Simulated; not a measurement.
SiP₂O₇

```yaml
crystal:
  lattice:
    - [4.71580, 0.00000, 0.00000]
    - [-2.35790, 4.08400, 0.00000]
    - [0.00000, 0.00000, 11.91700]
  atoms:
    - { symbol: Si, position: [0.00000, 0.00000, 0.00000] }
    - { symbol: Si, position: [0.00000, 0.00000, 0.50000] }
    - { symbol: P, position: [0.66667, 0.33333, 0.38078] }
    - { symbol: P, position: [0.33333, 0.66667, 0.88078] }
    - { symbol: P, position: [0.66667, 0.33333, 0.11922] }
    - { symbol: P, position: [0.33333, 0.66667, 0.61922] }
    - { symbol: O, position: [0.94501, 0.27346, 0.08677] }
    - { symbol: O, position: [0.67155, 0.94501, 0.58677] }
    - { symbol: O, position: [0.72654, 0.67155, 0.08677] }
    - { symbol: O, position: [0.05499, 0.72654, 0.58677] }
    - { symbol: O, position: [0.32845, 0.05499, 0.08677] }
    - { symbol: O, position: [0.27346, 0.32845, 0.58677] }
    - { symbol: O, position: [0.66667, 0.33333, 0.25000] }
    - { symbol: O, position: [0.33333, 0.66667, 0.75000] }
    - { symbol: O, position: [0.94501, 0.27346, 0.41323] }
    - { symbol: O, position: [0.67155, 0.94501, 0.91323] }
    - { symbol: O, position: [0.72654, 0.67155, 0.41323] }
    - { symbol: O, position: [0.05499, 0.72654, 0.91323] }
    - { symbol: O, position: [0.32845, 0.05499, 0.41323] }
    - { symbol: O, position: [0.27346, 0.32845, 0.91323] }
```

Space group P6₃/m; not relaxed (largest force 0.5 eV/Å).

Computed with DFT, r2SCAN, plane-wave PAW, default files, scalar-relativistic, frozen cores.

Q: Predict the valence pseudo-density and electron localisation function between the atoms.

A: P–O (1.52 Å): ρ at the midpoint is about 1.8 e/Å³; the ELF peaks at about 0.85 between the atoms (a shared but strongly polarised pair).
Si–O (1.77 Å): ρ is about 0.9 e/Å³ halfway; the ELF peaks at about 0.85 between the atoms.

Q: Does the calculation give a band gap?

A: It is gapped, with a Kohn–Sham gap of 7.0 eV at the computed k-points (the band edges may lie off the mesh, which would make the gap smaller).

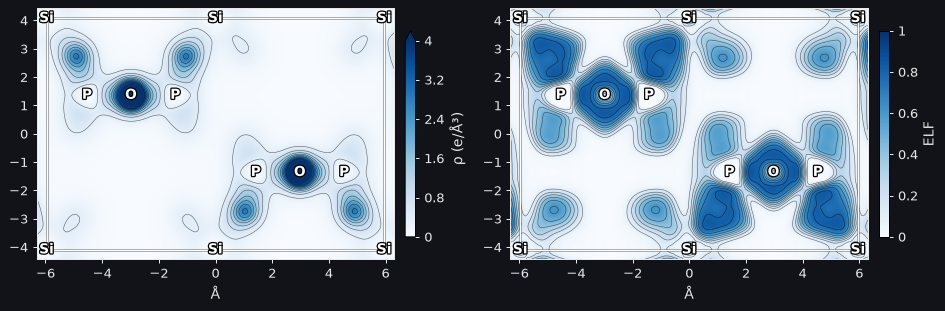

Computed valence pseudo-density and electron localisation function on the (110) plane of the conventional cell, in this order. Atoms just off the plane (O, 0.5 Å away) can leave unmarked features too.

In a PAW calculation such maps are meaningful between the atoms, not at the nuclei.

The run behind this (20 atoms in its input) took 43 s on one thread of Intel Xeon Platinum 8488C (Sapphire Rapids), with a peak memory of 1.1 GiB. Command: `dft run input.yaml --threads 1 --pin off --max-ram 3072MiB --backend cpu --events-out ev --progress --plain --runs-dir out`. The host was shared with other jobs. The program was a development build.
